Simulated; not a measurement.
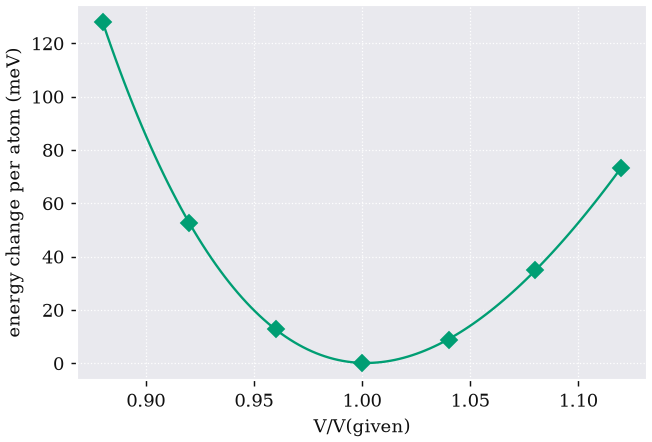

The picture above shows the energy change per atom against V/V(given) for Co, space group Pm-3m (No. 221).

Starting cell:
```xyz
1
Lattice="2.2551 0.0000 0.0000 0.0000 2.2551 0.0000 0.0000 0.0000 2.2551" Properties=species:S:1:pos:R:3 pbc="T T T"
Co    0.0000    0.0000    0.0000
```

Method: plane-wave DFT, scalar-relativistic PAW made under PBE with cores redone for the functional, no dispersion; the given relaxed cell is scaled uniformly, energy at zero smearing counts from the unscaled cell, pressure at the given Fermi-Dirac smearing is positive in compression. Level: LDA, spin-polarised. The state reached is ferromagnetic.

```
       setting     value
   wave cutoff    420 eV
smearing width   0.05 eV
        k mesh  16×16×16
```

V(given) is 11.47 Å³/atom.

This calculation gives: equilibrium volume 11.49 Å³/atom and bulk modulus 185 GPa.

Now the level changes from LDA to BLYP, each curve being scaled from that level's own relaxed cell. The second calculation uses k mesh 15×15×15. How do these quantities change?

The equilibrium volume rises from 11.49 to 13.41 Å³/atom (+17 %) and the bulk modulus falls from 185 to 125 GPa (−32 %). As usual, the local density approximation binds more tightly than this gradient-corrected functional.

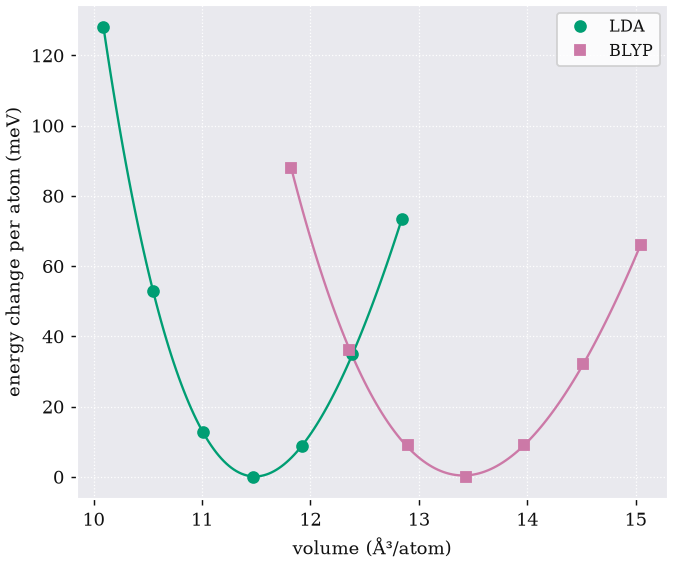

The two results together.

For both, limits of the calculation: search for a lower magnetic state is off.

V0 and the bulk modulus come from third-order Birch–Murnaghan fits.

Run times: 14 timed runs behind this needed 2.1 to 3.6 s of wall time each (median 2.8 s), on 2 threads of Arm Neoverse V1 or Arm Neoverse V2. The hosts were shared, and the program was a development build.
